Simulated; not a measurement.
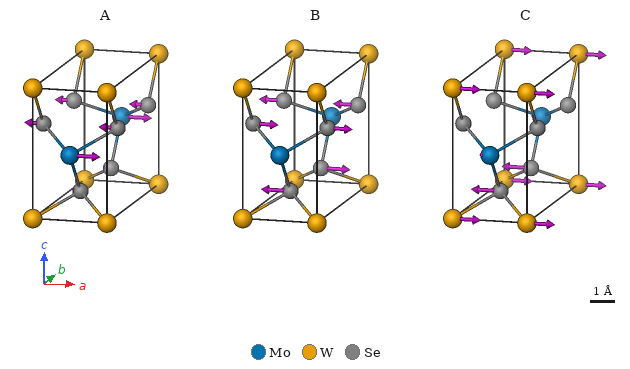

Modes of a crystal of MoWSe4 (a generated structure), space group Pmm2 (No. 25), at the zone centre. Displacements are drawn as purple arrows; their common scale and sign are arbitrary. Style: ball-and-stick. Shown: the cell of the calculation, slightly off an axis.

These are results of DFT PBE, scalar-relativistic, plane waves, PAW, not measurements.

Frequencies are those without the non-analytic (LO–TO) term.

**Give the symmetry species and the selection rules of each.**

A is B₁, infrared- and Raman-active by symmetry (277 cm⁻¹). B is A₂, Raman-active by symmetry (181 cm⁻¹). C is B₁, infrared- and Raman-active by symmetry (233 cm⁻¹).

Limits of the set-up: layers or molecules are held without a dispersion correction, so any spacing between them is unreliable.

Time and hardware: the PBE phonon run behind this took 5.8 min (wall time) on 4 threads of Intel Xeon 6975P-C (Granite Rapids), with a peak memory of 3.7 GiB. The host was shared, and the program was a development build.
